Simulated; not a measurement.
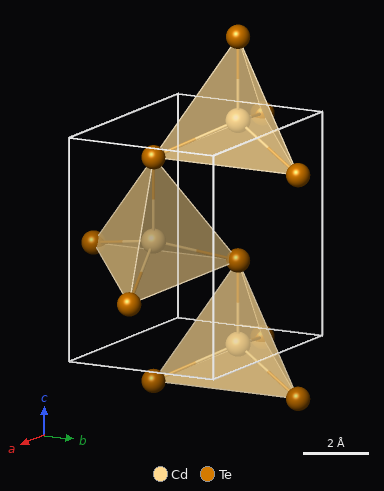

This polyhedral model is shown from a general direction. The conventional unit cell is drawn as a box. A few atoms beyond the faces are included.

CdTe, space group P6_3mc (No. 186), a = 4.63 Å, b = 4.63 Å, c = 7.60 Å, α = 90.00°, β = 90.00°, γ = 120.00°.

The numbers come from an electronic-structure code, DFT, PBE, plane waves, PAW, using wavefunction cutoff 420 eV, k-points on a 6×6×4 grid, Fermi-Dirac smearing of 0.02 eV, no spin polarisation.

Question: Is it conducting or gapped at this level?

Answer: A semiconductor at this level, with a gap of 0.70 eV, direct.

Question: How far is the cell from zero pressure?

Answer: The computed pressure is 1.0 GPa (compressed: it would expand).

Provenance: a structure type filled with these elements by a generator (whether the compound takes this form wasn't checked). Earlier steps of the study, as a rule a relaxation of our own, may have changed the cell and positions, so they can lie some per cent off the listed ones. An electronic-structure calculation with the program was run on it.

Timing: a run of the PBE single point behind this (4 atoms in its input) took 4.6 s of wall time on 2 threads of AMD EPYC 7R13 (Zen 3), with a peak memory of 0.55 GiB. The host was shared, and the program was a development build.
